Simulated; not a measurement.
## Br: geometry relaxation

Br (P6₃/mmc, 2 atoms in the cell), computed with DFT, PBE, all-electron LAPW, scalar-relativistic, no spin polarisation.

It belongs to a series of runs on one base structure; here: hcp relaxed under pressure, LAPW.

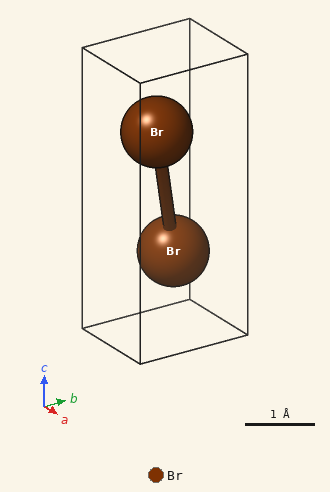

Figure 1. The structure as given in the input (ball-and-stick view of the cell of the calculation, seen slightly off an axis). An atom can appear more than once, as a periodic image. Near neighbours in the periodic cell (some may lie outside the picture): Br has 12 Br at 2.44 to 2.52 Å.

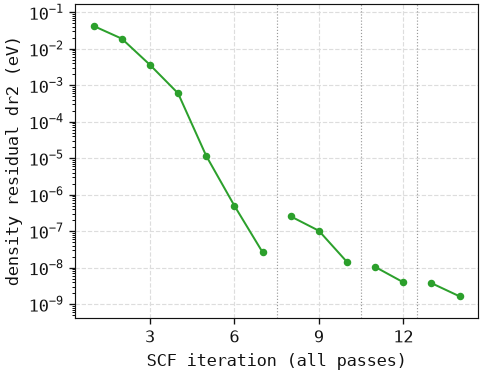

Figure 2. Convergence of the self-consistent field: density residual dr2 against the SCF iteration. The dotted lines part the SCF passes of the relaxation: geometry steps, rejected trials and re-solves on a re-selected basis. The passes take 7, 3, 2 and 2 iterations.

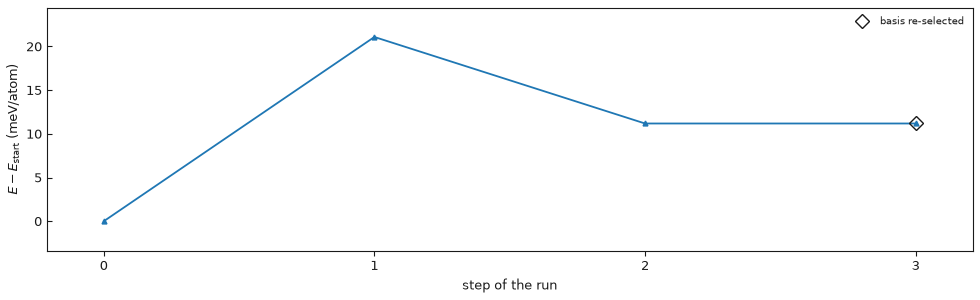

Figure 3. Progress of the relaxation, step by step (the first geometry is step 0 here and step 1 in the log). The atoms keep their places relative to the cell (all moves are under 0.005 Å). The volume changes by −0.1 %, with a = b stay at 2.438 Å, c 4.187 → 4.185 Å (0.0 %). The space group stays P6_3/mmc (No. 194). The energy rises by 11.2 meV per atom in 2 geometry steps. All forces vanish by symmetry, so only the cell relaxes. Pressure: 229.45 GPa at the start and 230.00 GPa at the end. A last SCF at the same geometry on a re-selected plane-wave basis shifts the energy by next to nothing (0.0 meV per atom). (Atoms are counted from 1 in the order of the input.)

These pictures come from the run below.

### Input
```yaml
crystal:
  lattice:
    - [2.4380737498, 0.0, 0.0]
    - [-1.2190368749, 2.1114338036, 0.0]
    - [0.0, 0.0, 4.1868162858]
  atoms:
    - { symbol: Br, position: [0.3333333333, 0.6666666667, 0.25] }
    - { symbol: Br, position: [0.6666666667, 0.3333333333, 0.75] }
kpoints:
  mp_grid: { grid: [18, 18, 10] }
scf:
  occupations: { method: fermi_dirac, width: 0.05 }
hamiltonian:
  xc: pbe
  pseudopotentials: { kind: all_electron, lapw: { basis_error: 0.0005 } }
output:
  forces: true
  stress: true
  eigenvalues: true
relax:
  f_tol: 0.005
  max_steps: 12
  cell: { p_target: 230.0, stress_tol: 0.115 }
```

Run as:
```bash
dft run input.yaml --threads 1 --pin off --max-ram 3584MiB --backend cpu --events-out ev --progress --plain --runs-dir out
```

### Log
```
The last accepted step is kept in [file] (removed where the run ends without a failure and the disk answers)
LAPW: plane waves up to 9.513 Å⁻¹, error target 5.0e-4 eV per atom; small_component_spin mean_spin; Br in spheres of 1.182 Å, 25 of its electrons in bands, Dirac shells [] (how accurate: hamiltonian.pseudopotentials.lapw.basis_error, Limitations)
Engine: dft, x86_64-unknown-linux-gnu
Pseudopotentials: kind: all_electron
Pseudopotential: Br, LAPW, valence charge 25, lapw/all_electron/scalar/gaussian/Br, Koelling and Harmon's equation, gaussian nucleus
Functional definition: PBE
  parameter kappa = 0.804
  parameter beta = 0.06672455060314922
  exchange = pbe_x(kappa = kappa, mu = beta*pi^2/3)
  correlation = pbe_c(beta = beta)
Crystal: 2 atoms, lattice volume = 21.553 Å³
Basis set: ecut = 344.77902541936703 eV, 325 PW (Γ), exchange–correlation at level 2
Bands: 30, of which v1, the nominal top of the filled ones, is band 25 counted from 1 (24 counted from 0)
Symmetry: 24 space group operations
Space group: P63/mmc (ITA 194), of the structure as read, at distance tolerance 2.8e-5 Å
k-points: 222 of 3240
Non-local potential: Br, projectors of the file, none
Initial density: superposition of atomic densities (chi_scale 0.1, normalization cell)
Initial wavefunctions: plane waves of lowest kinetic energy (no species holds an atomic orbital)
Functional: x = pbe(κ = 0.804, μ = 0.2195149727645171), c = pbe(β = 0.06672455060314922)
iter 1 solved again at ethr=8.41e-5 eV; its pass at ethr=1.00e-1 eV (dr2=4.21e-2 eV) is discarded
SCF iter   1: F=—  HF=-141839.209460 eV  |F-HF|=—  |Δ(HF+E_count)|=         —  Δρ=1.80e-2  dr2=4.21e-2  ethr=8.41e-5  ⟨swp⟩=3.0  Hψ=43985  notcnv=0
preconditioner: auto → Kerker (q_TF=auto, 3.139 Å⁻¹)  [metal: Δε(μ)=0.023 eV  Ē_g=18.283 eV  σ=0.050 eV  W_gap=0.12  n_scr=10 (ndim 8)  ℏωp=29.9 eV  f_vac=0.000  D(μ)=0.90/eV (n_scr^D=2)]
SCF iter   2: F=—  HF=-141839.196343 eV  |F-HF|=—  |Δ(HF+E_count)|=   1.31e-2  Δρ=1.15e-2  dr2=1.89e-2  ethr=8.41e-5  ⟨swp⟩=2.0  Hψ=19321  notcnv=0
SCF iter   3: F=—  HF=-141839.195120 eV  |F-HF|=—  |Δ(HF+E_count)|=   1.22e-3  Δρ=4.59e-3  dr2=3.62e-3  ethr=3.78e-5  ⟨swp⟩=2.0  Hψ=19404  notcnv=0
SCF iter   4: F=—  HF=-141839.194988 eV  |F-HF|=—  |Δ(HF+E_count)|=         —  Δρ=1.75e-3  dr2=5.98e-4  ethr=7.24e-6  ⟨swp⟩=2.0  Hψ=19362  notcnv=0
the basis was enlarged: its passes take 83.3 KiB over the memory plan, 1 of 1 planned eigensolver slots
iter 5 solved again at ethr=2.32e-8 eV; its pass at ethr=1.20e-6 eV (dr2=1.16e-5 eV) is discarded
SCF iter   5: F=—  HF=-141839.195079 eV  |F-HF|=—  |Δ(HF+E_count)|=   9.15e-5  Δρ=3.44e-4  dr2=1.15e-5  ethr=2.32e-8  ⟨swp⟩=2.0  Hψ=32947  notcnv=0
SCF iter   6: F=—  HF=-141839.195084 eV  |F-HF|=—  |Δ(HF+E_count)|=   4.25e-6  Δρ=6.24e-5  dr2=4.95e-7  ethr=2.31e-8  ⟨swp⟩=2.0  Hψ=19319  notcnv=0
SCF iter   7: F=-141839.195084 eV  HF=-141839.195084 eV  |F-HF|=3.55e-9  |Δ(HF+E_count)|=   4.83e-8  Δρ=1.42e-5  dr2=2.63e-8  ethr=9.91e-10  ⟨swp⟩=2.1  Hψ=19360  notcnv=0
SCF 1 converged in 7 iterations: F = -141839.195084 eV  dr2 = 2.63e-8
relax step   1: F+E_penalty+E_count = -141839.19508361 eV  Δ(F+E_penalty+E_count) = +0.000e0 eV  max|allowed force component| = 1.850e-17 eV/Å  Δτ_max = 0.0000 Å  P = +229.445 GPa  Ω = 21.553 Å³  (7 SCF iters, accepted)
Crystal: 2 atoms, lattice volume = 21.524 Å³
Basis set: ecut = 345.0927433196253 eV, 325 PW (Γ), exchange–correlation at level 2
Initial density: handed on by an earlier stage of this run
Initial wavefunctions: those handed on with the density
iter 1 solved again at ethr=1.25e-9 eV; its pass at ethr=1.00e-1 eV (dr2=6.24e-7 eV) is discarded
SCF iter   1: F=—  HF=-141839.152909 eV  |F-HF|=—  |Δ(HF+E_count)|=         —  Δρ=4.16e-5  dr2=2.53e-7  ethr=1.25e-9  ⟨swp⟩=5.3  Hψ=38072  notcnv=0
preconditioner: auto → Kerker (q_TF=auto, 3.140 Å⁻¹)  [metal: Δε(μ)=0.033 eV  Ē_g=18.275 eV  σ=0.050 eV  W_gap=0.16  n_scr=10 (ndim 8)  ℏωp=29.9 eV  f_vac=0.000  D(μ)=0.86/eV (n_scr^D=2)]
SCF iter   2: F=—  HF=-141839.152908 eV  |F-HF|=—  |Δ(HF+E_count)|=   3.57e-7  Δρ=2.57e-5  dr2=1.02e-7  ethr=5.06e-10  ⟨swp⟩=2.0  Hψ=19319  notcnv=0
SCF iter   3: F=-141839.152908 eV  HF=-141839.152908 eV  |F-HF|=5.36e-9  |Δ(HF+E_count)|=   2.01e-8  Δρ=8.81e-6  dr2=1.42e-8  ethr=2.05e-10  ⟨swp⟩=2.1  Hψ=19339  notcnv=0
SCF 2 converged in 3 iterations: F = -141839.152908 eV  dr2 = 1.42e-8
relax step   2: F+E_penalty+E_count = -141839.15290829 eV  Δ(F+E_penalty+E_count) = +4.218e-2 eV  max|allowed force component| = 2.035e-16 eV/Å  Δτ_max = 0.0000 Å  P = +230.495 GPa  Ω = 21.524 Å³  (3 SCF iters, accepted)
Crystal: 2 atoms, lattice volume = 21.537 Å³
Basis set: ecut = 344.945543170724 eV, 325 PW (Γ), exchange–correlation at level 2
iter 1 solved again at ethr=1.04e-10 eV; its pass at ethr=1.00e-1 eV (dr2=5.21e-8 eV) is discarded
SCF iter   1: F=—  HF=-141839.172710 eV  |F-HF|=—  |Δ(HF+E_count)|=         —  Δρ=1.04e-5  dr2=1.04e-8  ethr=1.04e-10  ⟨swp⟩=5.7  Hψ=39253  notcnv=0
preconditioner: auto → Kerker (q_TF=auto, 3.139 Å⁻¹)  [metal: Δε(μ)=0.033 eV  Ē_g=18.269 eV  σ=0.050 eV  W_gap=0.16  n_scr=10 (ndim 8)  ℏωp=29.9 eV  f_vac=0.000  D(μ)=0.87/eV (n_scr^D=2)]
SCF iter   2: F=-141839.172710 eV  HF=-141839.172710 eV  |F-HF|=4.95e-10  |Δ(HF+E_count)|=   1.02e-7  Δρ=6.19e-6  dr2=3.94e-9  ethr=2.08e-11  ⟨swp⟩=2.8  Hψ=19690  notcnv=0
SCF 3 converged in 2 iterations: F = -141839.172710 eV  dr2 = 3.94e-9
relax step   3: F+E_penalty+E_count = -141839.17270973 eV  Δ(F+E_penalty+E_count) = -1.980e-2 eV  max|allowed force component| = 3.701e-17 eV/Å  Δτ_max = 0.0000 Å  P = +230.002 GPa  Ω = 21.537 Å³  (2 SCF iters, accepted)
iter 1 solved again at ethr=7.48e-12 eV; its pass at ethr=1.00e-1 eV (dr2=3.74e-9 eV) is discarded
SCF iter   1: F=—  HF=-141839.172710 eV  |F-HF|=—  |Δ(HF+E_count)|=         —  Δρ=6.13e-6  dr2=3.73e-9  ethr=7.48e-12  ⟨swp⟩=3.0  Hψ=31916  notcnv=0  reapply=1
SCF iter   2: F=-141839.172710 eV  HF=-141839.172710 eV  |F-HF|=2.62e-10  |Δ(HF+E_count)|=   9.87e-8  Δρ=3.86e-6  dr2=1.62e-9  ethr=7.46e-12  ⟨swp⟩=3.0  Hψ=20228  notcnv=0
SCF 4 converged in 2 iterations: F = -141839.172710 eV  dr2 = 1.62e-9
relax step   4: F+E_penalty+E_count = -141839.17270985 eV  Δ(F+E_penalty+E_count) = -1.222e-7 eV  max|allowed force component| = 3.701e-17 eV/Å  Δτ_max = 0.0000 Å  P = +230.002 GPa  Ω = 21.537 Å³  stress off target by 9.38e-3 GPa  SCF on the basis re-selected at this cell (its energy is not comparable with the rows above)  (2 SCF iters)
basis re-selected at this cell: Δ(F+E_penalty+E_count) = -1.222e-7 eV, ΔP = +0.000 GPa vs the last step (what re-selecting the basis moved, after the strain that the cell walked since its last selection, with what the two solves' SCF thresholds leave and, on support functions, any second-order correction that the steps lacked; it is no measure of the basis error at this ecutwfc). This SCF's stress stands 9.38e-3 GPa from its target on what of the cell is left free (relax.cell.stress_tol is 1.15e-1 GPa) and its largest allowed force component is 3.70e-17 eV/Å (relax.f_tol is 5.00e-3 eV/Å): within both
SCF converged after 2 iterations
Free energy (F): -141839.172710 eV
Harris-Foulkes:  -141839.172710 eV  (|F-HF|=2.62e-10)
Internal energy: -141839.165495 eV  (E = F + TS)
E sigma→0 (E₀):  -141839.169102 eV
Entropy (-TS):   -0.007215 eV (-3.608 meV/atom)
Fermi energy:    27.856040 eV
--- Per-component energies (eV) ---
  E_band       = -2992.561084
  E_kinetic    = 145494.284919
  E_xc         = -5038.573623
  E_electrostatic = -282294.876791  (all electrons and nuclei)
  E_smearing   = -0.007215  (= −TS)
  E_closure    = 0.000000  (closes the sum)
  E_atoms      = -141847.055838  (free atoms, spherical and without spin; not in F)
  Σ components = -141839.172710   (vs F -141839.172710, Δ=0.00e0)
  Basis errors (estimates in eV, not in F): energy 1.5e-4 per atom: plane waves 1.4e-4 (7.0e-5 summed), levels above the bands 1.6e-107, relativity 3.7e-8, radial functions 9.4e-6, core shells 2.9e-11; eigenvalues (radial functions only) 7.0e-7; not estimated: angular momenta, meshes, grids; target (lapw.basis_error) 5.0e-4; muffin-tin radii Br 1.182 Å
--- Forces (eV/Å), atoms counted from 1 ---
  atom   1  Br    -0.00000000     0.00000000     0.00000000
  atom   2  Br    -0.00000000    -0.00000000    -0.00000000
  max |Σ_I F_I| component: 3.70e-17 eV/Å
--- Stress (GPa, compression-positive) ---
      230.007444      -0.000000      -0.000000
        0.000000     230.007444      -0.000000
       -0.000000      -0.000000     229.990620
  P = ⅓ Tr σ = 230.0018 GPa (2300.018 kbar)
--- Band table (eV; the first three rows and the last of 222) ---
  k-point 0: bands = ["-206.7410", "-206.7408", "-142.1878", "-142.1878", "-142.1875", "-142.1875", "-142.1251", "-142.1232", "-35.5487", "-35.5487", "-35.5465", "-35.5465", "-35.4930", "-35.4816", "-35.4782", "-35.4782", "-35.4520", "-35.4520", "1.8103", "8.0653", "13.0792", "30.4523", "30.4523", "31.2657", "32.7290", "32.7290", "38.5653", "38.8526", "40.8325", "40.8325"]
  k-point 1: bands = ["-206.7410", "-206.7408", "-142.1878", "-142.1878", "-142.1875", "-142.1875", "-142.1250", "-142.1232", "-35.5487", "-35.5487", "-35.5467", "-35.5467", "-35.4927", "-35.4819", "-35.4775", "-35.4775", "-35.4525", "-35.4525", "1.8919", "7.6308", "13.6732", "30.3735", "30.5068", "30.5068", "32.6823", "32.6823", "38.9125", "39.1307", "40.6645", "40.6645"]
  k-point 2: bands = ["-206.7410", "-206.7408", "-142.1878", "-142.1878", "-142.1875", "-142.1875", "-142.1249", "-142.1234", "-35.5488", "-35.5488", "-35.5470", "-35.5470", "-35.4918", "-35.4827", "-35.4753", "-35.4753", "-35.4542", "-35.4542", "2.1362", "6.6919", "15.0894", "28.3745", "30.6667", "30.6667", "32.5395", "32.5395", "39.0896", "40.0710", "40.3415", "40.3415"]
  k-point 221: bands = ["-206.7406", "-206.7406", "-142.1894", "-142.1894", "-142.1894", "-142.1894", "-142.1239", "-142.1239", "-35.5172", "-35.5172", "-35.5169", "-35.5169", "-35.4934", "-35.4934", "-35.4820", "-35.4820", "-35.4399", "-35.4399", "11.9733", "11.9733", "16.0408", "16.0408", "17.4563", "17.4563", "27.8692", "27.8692", "35.8059", "35.8059", "36.6197", "36.6197"]
--- Relaxed structure (3 steps of the walk, 3 accepted, 1 SCFs on fresh bases) ---
  F+E_penalty+E_count = -141839.17270985 eV   max|allowed force component| = 3.701e-17 eV/Å   (the final SCF, on the basis selected at the relaxed cell)
  cell:  # Å, volume = 21.5374 Å³
    - [2.437603393389612, 0.0, 0.0]
    - [-1.218801696694806, 2.1110264630265565, 0.0]
    - [0.0, 0.0, 4.185399708968714]
  atoms:
    - { symbol: Br, position: [0.3333333333333333, 0.6666666666666666, 0.25000000000000006] }
    - { symbol: Br, position: [0.6666666666666665, 0.3333333333333333, 0.7500000000000001] }
```

### Trajectory as extended XYZ (Å, eV, eV/Å), 4 frames, from step=1 to step=4
```
2
Lattice="2.4381 0.0000 0.0000 -1.2190 2.1114 0.0000 0.0000 0.0000 4.1868" Properties=species:S:1:pos:R:3:forces:R:3 step=1 energy=-141839.19508 pressure_GPa=229.45
Br    0.0000    1.4076    1.0467    0.0000   0.0000   0.0000
Br    1.2190    0.7038    3.1401    0.0000   0.0000   0.0000
2
Lattice="2.4372 0.0000 0.0000 -1.2186 2.1106 0.0000 0.0000 0.0000 4.1843" Properties=species:S:1:pos:R:3:forces:R:3 step=2 energy=-141839.15291 pressure_GPa=230.49
Br    0.0000    1.4071    1.0461    0.0000   0.0000   0.0000
Br    1.2186    0.7035    3.1382    0.0000   0.0000   0.0000
2
Lattice="2.4376 0.0000 0.0000 -1.2188 2.1110 0.0000 0.0000 0.0000 4.1854" Properties=species:S:1:pos:R:3:forces:R:3 step=3 energy=-141839.17271 pressure_GPa=230.00
Br    0.0000    1.4074    1.0463    0.0000   0.0000   0.0000
Br    1.2188    0.7037    3.1391    0.0000   0.0000   0.0000
2
Lattice="2.4376 0.0000 0.0000 -1.2188 2.1110 0.0000 0.0000 0.0000 4.1854" Properties=species:S:1:pos:R:3:forces:R:3 step=4 energy=-141839.17271 pressure_GPa=230.00
Br    0.0000    1.4074    1.0463    0.0000   0.0000   0.0000
Br    1.2188    0.7037    3.1391    0.0000   0.0000   0.0000
```

### Key numbers

| quantity | value |
| --- | --- |
| outcome | converged |
| space group (tolerance 0.01 Å) | P6₃/mmc (194) |
| electrons in bands | 50 |
| free energy | −141839.1727 eV |
| Fermi energy | 27.856 eV |
| pressure | 230.00 GPa |
| final volume | 21.54 Å³ |
| largest force (length of the vector) at the end | under 0.001 eV/Å |
| final cell | a = 2.438 Å, b = 2.438 Å, c = 4.185 Å, α = 90.00°, β = 90.00°, γ = 120.00° |
| hardware | 1 thread of AMD EPYC (Zen 5), 32 GiB of memory available, shared host |
| wall time | 38 s |
| peak memory | 0.75 GiB |

### Notes

The cell was relaxed to the target pressure of the input; what is minimised is then the enthalpy E + pV.
